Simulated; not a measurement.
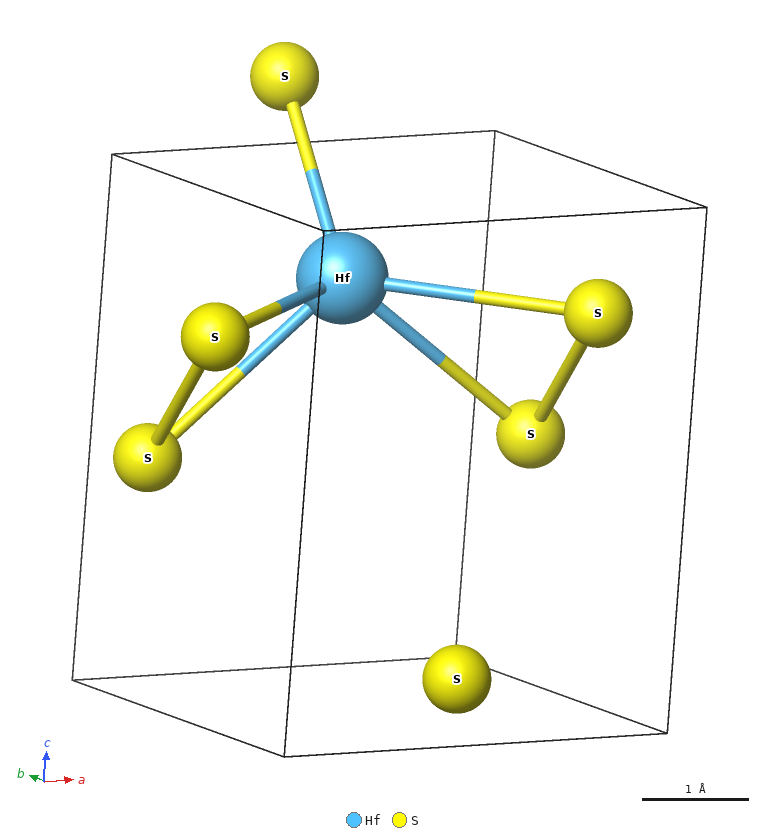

Structure drawing (ball-and-stick), viewed slightly off an axis. The wireframe shows the simulation cell. A few atoms beyond the faces are included.

Here is the input:
```yaml
crystal:
  lattice:
    - [3.9380375312, 0.0, 0.0]
    - [0.0, 4.0754392619, 3.3709952714]
    - [0.0, -4.0754392619, 3.3709952714]
  atoms:
    - { symbol: Hf, position: [0.5, 0.7748644878, 0.7748644878] }
    - { symbol: S, position: [0.0, 0.7311687367, 0.4624345151] }
    - { symbol: S, position: [0.0, 0.4624345151, 0.7311687367] }
    - { symbol: S, position: [0.5, 0.1095837704, 0.1095837704] }
basis:
  ecutwfc: 420
kpoints:
  mp_grid: { grid: [8, 6, 6] }
  band_path:
    path:
      - [[0.0, 0.0, 0.0], [0.0, 0.5, -0.5], [0.0, 0.57895616, -0.42104384]]
      - [[0.0, 0.42104384, 0.42104384], [0.0, 0.0, 0.0], [0.5, 0.0, 0.0], [0.5, 0.42104384, 0.42104384]]
      - [[0.5, 0.57895616, -0.42104384], [0.5, 0.5, -0.5], [0.0, 0.5, -0.5]]
      - [[0.0, 0.0, 0.0], [0.0, 0.5, 0.0], [0.5, 0.5, 0.0], [0.5, 0.0, 0.0], [0.5, 0.5, -0.5]]
    npoints: 14
hamiltonian:
  xc: pbe
scf:
  occupations: { method: gaussian, width: 0.02 }
  n_extra_bands: 10
output:
  forces: true
  stress: true
  eigenvalues: true
  populations: true
  dos: { projected: true, de: 0.02, nscf_kmesh: { grid: [12, 9, 9] } }
  bader: true
```
Run as:
```sh
dft run input.yaml --threads 1 --pin off --max-ram 2560MiB --backend cpu --events-out ev --progress --plain --runs-dir out
```

The calculation used an electronic-structure code, DFT PBE, scalar-relativistic, plane waves, PAW, with a kinetic-energy cutoff of 420 eV, an 8×6×6 k-point grid, Gaussian smearing of 0.02 eV, no spin polarisation.

> Give the Bader charge of each element.

Hf +2.04 e; S -0.91 to -0.57 e.

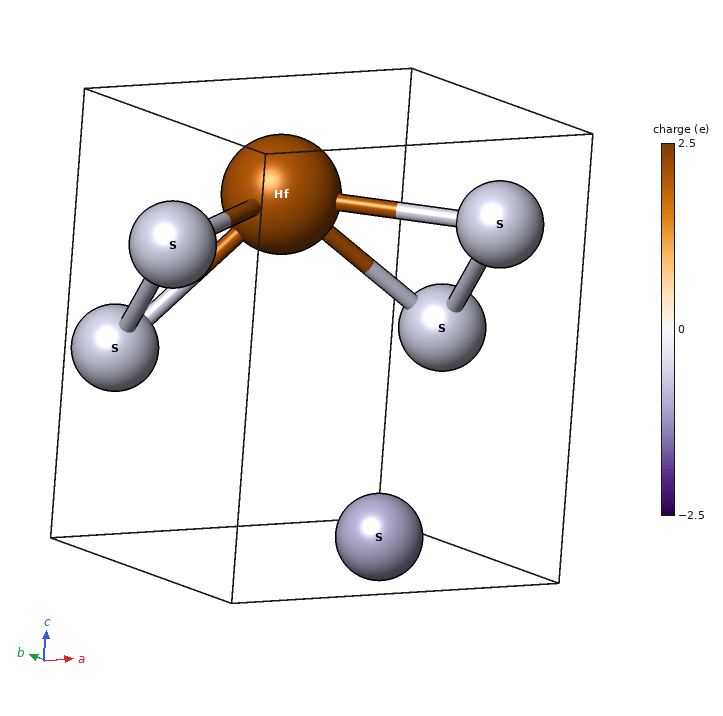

The atoms coloured by those charges.

The starting point was a random cell made by a generator, so it need not be a real form of the compound. Earlier steps of the study may have refined or changed the cell and positions. A calculation with the program used it as input.

Run time: the PBE single point behind this (4 atoms in its input) needed 56 s on one thread of AMD EPYC 9R45 (Zen 5), with a peak memory of 0.67 GiB. The host was shared, and the program was a development build.
